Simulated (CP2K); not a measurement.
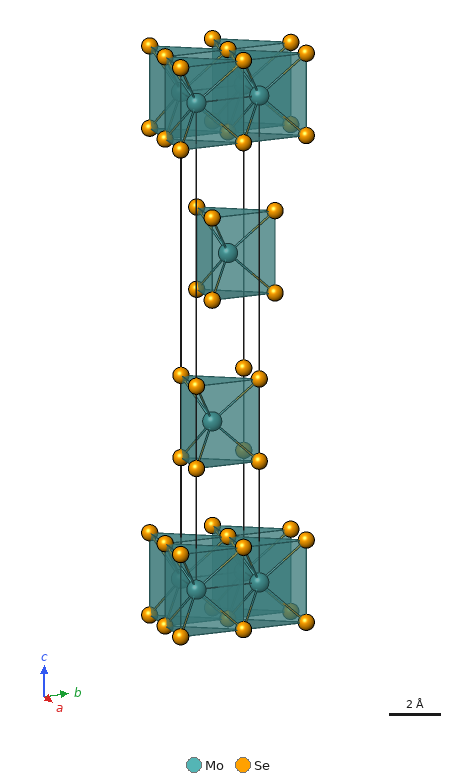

Figure 1. The input geometry (polyhedral view of the cell 3 times as large as that of the calculation, set on its symmetry axes, seen slightly off an axis; polyhedra are completed across the faces of the cell).

## Single-point calculation of MoSe2

- system: MoSe2 (R3m, 3 atoms in the cell)
- method: with the settings of its input (CP2K 2026.2)

The structure was built on a prototype by a generator. The geometry comes from this level: r2scan-rvv10. It belongs to a series of runs on one base structure; here: REL_CUTOFF = 30.

**Log**
```
rx5s2e

 CP2K| version string:                                       CP2K version 2026.2
 CP2K|            -lib tblite libvori libbqb
 CP2K| Input file name                                                   run.inp

 GLOBAL| Force Environment number                                              1
 GLOBAL| Cholesky decomposition library                                ScaLAPACK
 GLOBAL| Direct generalized diagonalization requested                          F
 GLOBAL| Matrix multiplication library                                 ScaLAPACK

 GENERATE|  Preliminary Number of Bonds generated:                             0
 GENERATE|  Achieved consistency in connectivity generation.

 *******************************************************************************
 *******************************************************************************
 **                                                                           **
 **     #####                         ##              ##                      **
 **    ##   ##            ##          ##              ##                      **
 **   ##     ##                       ##            ######                    **
 **   ##     ##  ##   ##  ##   #####  ##  ##   ####   ##    #####    #####    **
 **   ##     ##  ##   ##  ##  ##      ## ##   ##      ##   ##   ##  ##   ##   **
 **   ##  ## ##  ##   ##  ##  ##      ####     ###    ##   ######   ######    **
 **    ##  ###   ##   ##  ##  ##      ## ##      ##   ##   ##       ##        **
 **     #######   #####   ##   #####  ##  ##  ####    ##    #####   ##        **
 **           ##                                                    ##        **
 **                                                                           **
 **                                                ... make the atoms dance   **
 **                                                                           **
 **                      J. Chem. Phys. 152, 194103 (2020)                    **
 **                                                                           **
 *******************************************************************************

 *** available. The full set of unoccupied MOs will be used. Use           ***
 *** 'ADDED_MOS -1' to always use all available MOs and to get rid of this ***
 *** warning.                                                              ***

 TOTAL NUMBERS AND MAXIMUM NUMBERS

  Total number of            - Atomic kinds:                                   2
                             - Atoms:                                          3
                             - Shell sets:                                     3
                             - Shells:                                         8
                             - Primitive Cartesian functions:                 15
                             - Cartesian basis functions:                     19
                             - Spherical basis functions:                     18

  Maximum angular momentum of- Orbital basis functions:                        2
                             - Local part of the GTH pseudopotential:          2
                             - Non-local part of the GTH pseudopotential:      4

 SCF PARAMETERS         Density guess:                                    ATOMIC
                        --------------------------------------------------------
                        max_scf:                                              80
                        max_scf_history:                                       0
                        max_diis:                                              4
                        --------------------------------------------------------
                        eps_scf:                                        1.00E-06
                        eps_scf_history:                                0.00E+00
                        eps_diis:                                       1.00E-01
                        eps_eigval:                                     1.00E-05
                        --------------------------------------------------------
                        level_shift [a.u.]:                             0.000000
                        added MOs                                         5    0
                        --------------------------------------------------------
                        Mixing method:                            BROYDEN_MIXING
                                                charge density mixing in g-space
                        --------------------------------------------------------
                        Smear method:                                FERMI_DIRAC
                        Electronic temperature [K]:                        232.0
                        Electronic temperature [a.u.]:                  7.35E-04
                        Accuracy threshold:                             1.00E-10
                        --------------------------------------------------------
                        No outer SCF

 Extrapolation method: initial_guess

 Number of electrons:                                                         26
 Number of occupied orbitals:                                                 13
 Number of molecular orbitals:                                                18

 Number of orbital functions:                                                 18
 Number of independent orbital functions:                                     18

 SCF WAVEFUNCTION OPTIMIZATION

  ------------------------------------------------------------------------------
     1 NoMix/Diag. 0.30E+00    0.6     0.88391534       -87.2193957703 -8.72E+01
     2 Broy./Diag. 0.30E+00    1.0     0.45627123       -88.8442967372 -1.62E+00
     3 Broy./Diag. 0.30E+00    1.0     0.01033929       -87.0444160640  1.80E+00
     4 Broy./Diag. 0.30E+00    1.0     0.02670347       -87.0339378705  1.05E-02
     5 Broy./Diag. 0.30E+00    1.0     0.01536185       -86.9669763364  6.70E-02
     6 Broy./Diag. 0.30E+00    1.0     0.01040320       -87.0382975175 -7.13E-02
     7 Broy./Diag. 0.30E+00    1.0     0.00367711       -86.9895934303  4.87E-02
     8 Broy./Diag. 0.30E+00    1.0     0.00002350       -87.0083024907 -1.87E-02
     9 Broy./Diag. 0.30E+00    1.0     0.00003182       -87.0079062279  3.96E-04
    10 Broy./Diag. 0.30E+00    1.0     0.00000644       -87.0078408003  6.54E-05
    11 Broy./Diag. 0.30E+00    1.0     0.00000484       -87.0078258356  1.50E-05
    12 Broy./Diag. 0.30E+00    1.0     0.00000064       -87.0078240363  1.80E-06

  *** SCF run converged in    12 steps ***

  Electronic density on regular grids:        -25.9999999975        0.0000000025
  Core density on regular grids:               25.9999999972       -0.0000000028
  Total charge density on r-space grids:       -0.0000000004
  Total charge density g-space grids:          -0.0000000004

  Overlap energy of the core charge distribution:               0.00000000008449
  Self energy of the core charge distribution:               -168.40788937088979
  Core Hamiltonian energy:                                     39.49659297696288
  Hartree energy:                                              54.20971899709440
  Exchange-correlation energy:                                -12.30624663957071
  Electronic entropic energy:                                  -0.00000000000018
  Fermi energy:                                                 0.34027190216308

  Total energy:                                               -87.00782403631888
  Total energy (extrapolated to T->0):                        -87.00782403631879

 KPOINTS| Band Structure Calculation
 KPOINTS| Number of k-point sets                                              10
 KPOINTS| Number of added MOs/bands                                            6
 KPOINTS| Number of k-points in set    1                                       1
 KPOINTS| In units of b-vector [2pi/Bohr]
 KPOINTS| Special point     1 not specifi     0.000000     0.000000     0.000000
 KPOINTS| Time for k-point line                                            0.002
 KPOINTS| Number of k-points in set    2                                       1
 KPOINTS| In units of b-vector [2pi/Bohr]
 KPOINTS| Special point     1 not specifi    -0.500000    -0.500000    -0.500000
 KPOINTS| Time for k-point line                                            0.002
 KPOINTS| Number of k-points in set    3                                       1
 KPOINTS| In units of b-vector [2pi/Bohr]
 KPOINTS| Special point     1 not specifi    -0.500000    -0.180913    -0.819087
 KPOINTS| Time for k-point line                                            0.002
 KPOINTS| Number of k-points in set    4                                       1
 KPOINTS| In units of b-vector [2pi/Bohr]
 KPOINTS| Special point     1 not specifi    -0.180913     0.180913    -0.500000
 KPOINTS| Time for k-point line                                            0.002
 KPOINTS| Number of k-points in set    5                                       1
 KPOINTS| In units of b-vector [2pi/Bohr]
 KPOINTS| Special point     1 not specifi     0.000000     0.000000    -0.500000
 KPOINTS| Time for k-point line                                            0.002
 KPOINTS| Number of k-points in set    6                                       1
 KPOINTS| In units of b-vector [2pi/Bohr]
 KPOINTS| Special point     1 not specifi     0.000000     0.340456    -0.340456
 KPOINTS| Time for k-point line                                            0.002
 KPOINTS| Number of k-points in set    7                                       1
 KPOINTS| In units of b-vector [2pi/Bohr]
 KPOINTS| Special point     1 not specifi    -0.340456     0.000000    -0.659544
 KPOINTS| Time for k-point line                                            0.002
 KPOINTS| Number of k-points in set    8                                       1
 KPOINTS| In units of b-vector [2pi/Bohr]
 KPOINTS| Special point     1 not specifi    -0.500000     0.000000    -0.500000
 KPOINTS| Time for k-point line                                            0.002
 KPOINTS| Number of k-points in set    9                                       1
 KPOINTS| In units of b-vector [2pi/Bohr]
 KPOINTS| Special point     1 not specifi     0.000000     0.187500    -0.187500
 KPOINTS| Time for k-point line                                            0.002
 KPOINTS| Number of k-points in set   10                                       1
 KPOINTS| In units of b-vector [2pi/Bohr]
 KPOINTS| Special point     1 not specifi    -0.162822     0.162822    -0.500000
 KPOINTS| Time for k-point line                                            0.002

 ENERGY| Total FORCE_EVAL ( QS ) energy [hartree]            -87.007819253023357

 FORCES| Atomic forces [hartree/bohr]
 FORCES|   Atom     x               y               z               |f|
 FORCES|      1 -5.18406001E-05 -1.29849622E-05 -7.83327580E-06   5.40131213E-05
 FORCES|      2  2.80907030E-02  7.03768143E-03  4.23332342E-03   2.92666633E-02
 FORCES|      3 -2.79210760E-02 -6.99518713E-03 -4.20773970E-03   2.90899330E-02
 FORCES| Sum     1.17786440E-04  2.95093389E-05  1.77504432E-05
 FORCES| Total atomic force                                       1.22717255E-04

 STRESS| Analytical stress tensor [bar]
 STRESS|                        x                   y                   z
 STRESS|      x        1.53546844661E+05   2.07897346749E+03   1.25054840967E+03
 STRESS|      y        2.07897346749E+03   1.45768742314E+05   3.13202642374E+02
 STRESS|      z        1.25054840967E+03   3.13202642374E+02   1.45437144406E+05
 STRESS| 1/3 Trace                                             1.48250910460E+05
 STRESS| Determinant                                           3.25435222760E+15

 STRESS| Eigenvectors and eigenvalues of the analytical stress tensor [bar]
 STRESS|                        1                   2                   3
 STRESS| Eigenvalues   1.45247928572E+05   1.45248697227E+05   1.54256105582E+05
 STRESS|      x          -0.255018809836     -0.117054728092      0.959824774248
 STRESS|      y           0.962529911401     -0.125386787222      0.240446092187
 STRESS|      z           0.092203992797      0.985178331177      0.144644666306
```

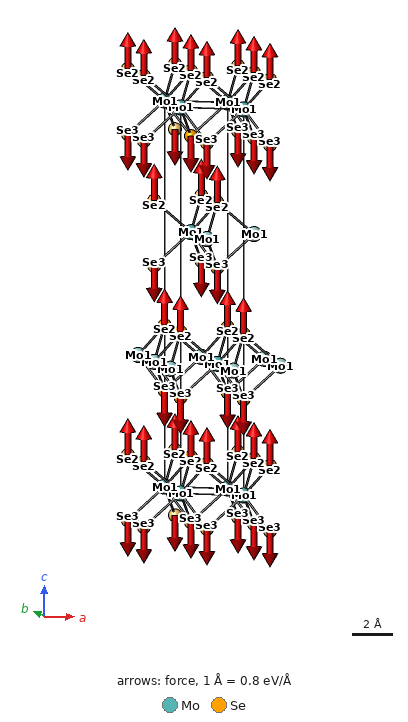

Figure 2. Forces on the atoms as red arrows (ball-and-stick view of the cell 3 times as large as that of the calculation, set on its symmetry axes, seen slightly off an axis; neighbours outside the cell are drawn fainter; atoms are numbered from 1 in the order of the input); the smallest are left out. The largest act on Se2 (1.50 eV/Å); Se3 (1.50 eV/Å). The geometry is not a stationary point of this energy.

This output came from the following input.

**The input**
```
&GLOBAL
 PROJECT run
 RUN_TYPE ENERGY_FORCE
 PRINT_LEVEL LOW
&END GLOBAL
&FORCE_EVAL
 METHOD QS
 STRESS_TENSOR ANALYTICAL
 &DFT
  BASIS_SET_FILE_NAME BASIS_MOLOPT
  POTENTIAL_FILE_NAME GTH_POTENTIALS
  &QS
   EXTRAPOLATION USE_GUESS
  &END QS
  &MGRID
   CUTOFF 350
   REL_CUTOFF 30
  &END MGRID
  &XC
   &XC_FUNCTIONAL PBE
   &END XC_FUNCTIONAL
  &END XC
  &KPOINTS
   SCHEME MONKHORST-PACK 5 5 5
   SYMMETRY F
   FULL_GRID F
  &END KPOINTS
  &SCF
   ADDED_MOS 9
   EPS_SCF 1e-6
   MAX_SCF 80
   &DIAGONALIZATION
   &END DIAGONALIZATION
   &MIXING
    METHOD BROYDEN_MIXING
    ALPHA 0.3
   &END MIXING
   &SMEAR
    METHOD FERMI_DIRAC
    ELECTRONIC_TEMPERATURE [K] 232
   &END SMEAR
   &PRINT
    &ITERATION_INFO
    &END ITERATION_INFO
   &END PRINT
  &END SCF
  &PRINT
   &BAND_STRUCTURE
    FILE_NAME bands.bs
    ADDED_MOS 6
    &KPOINT_SET
     UNITS B_VECTOR
     SPECIAL_POINT 0.00000000 0.00000000 0.00000000
     NPOINTS 0
    &END KPOINT_SET
    &KPOINT_SET
     UNITS B_VECTOR
     SPECIAL_POINT -0.50000000 -0.50000000 -0.50000000
     NPOINTS 0
    &END KPOINT_SET
    &KPOINT_SET
     UNITS B_VECTOR
     SPECIAL_POINT -0.50000000 -0.18091285 -0.81908715
     NPOINTS 0
    &END KPOINT_SET
    &KPOINT_SET
     UNITS B_VECTOR
     SPECIAL_POINT -0.18091285 0.18091285 -0.50000000
     NPOINTS 0
    &END KPOINT_SET
    &KPOINT_SET
     UNITS B_VECTOR
     SPECIAL_POINT 0.00000000 0.00000000 -0.50000000
     NPOINTS 0
    &END KPOINT_SET
    &KPOINT_SET
     UNITS B_VECTOR
     SPECIAL_POINT 0.00000000 0.34045643 -0.34045643
     NPOINTS 0
    &END KPOINT_SET
    &KPOINT_SET
     UNITS B_VECTOR
     SPECIAL_POINT -0.34045643 0.00000000 -0.65954357
     NPOINTS 0
    &END KPOINT_SET
    &KPOINT_SET
     UNITS B_VECTOR
     SPECIAL_POINT -0.50000000 0.00000000 -0.50000000
     NPOINTS 0
    &END KPOINT_SET
    &KPOINT_SET
     UNITS B_VECTOR
     SPECIAL_POINT 0.00000000 0.18750000 -0.18750000
     NPOINTS 0
    &END KPOINT_SET
    &KPOINT_SET
     UNITS B_VECTOR
     SPECIAL_POINT -0.16282157 0.16282157 -0.50000000
     NPOINTS 0
    &END KPOINT_SET
   &END BAND_STRUCTURE
  &END PRINT
 &END DFT
 &SUBSYS
  &CELL
   A 6.80661565 0.00000000 0.00000000
   B 6.00262370 3.20913155 0.00000000
   C 6.00262370 1.50385270 2.83495192
  &END CELL
  &COORD
   SCALED
   Mo -0.00002181 -0.00002181 -0.00002181
   Se 0.41782925 0.41782925 0.41782925
   Se 0.24885923 0.24885923 0.24885923
  &END COORD
  &KIND Mo
   BASIS_SET SZV-MOLOPT-SR-GTH
   POTENTIAL GTH-PBE
  &END KIND
  &KIND Se
   BASIS_SET SZV-MOLOPT-SR-GTH
   POTENTIAL GTH-PBE
  &END KIND
 &END SUBSYS
 &PRINT
  &STRESS_TENSOR
  &END STRESS_TENSOR
  &FORCES
  &END FORCES
 &END PRINT
&END FORCE_EVAL
```

Launched with:
```bash
cp2k.psmp -i run.inp
```

**Results in brief**

- outcome: converged
- space group (tolerance 0.01 Å): R3m (160)
- electrons treated: 26
- free energy: −2367.6034 eV
- band gap: 0.66 eV
- pressure: 14.83 GPa
- largest force (length of the vector): 1.505 eV/Å
- hardware: 2 threads of Arm Neoverse V1, 24 GiB of memory available, shared host
- wall time: 14 s (CPU time 27 s)
- peak memory: 0.42 GiB

**Remarks**

Settings noted for this run: REL_CUTOFF = 30. The cell is under a pressure of 14.8 GPa at this level, so it is not at its volume of zero pressure.
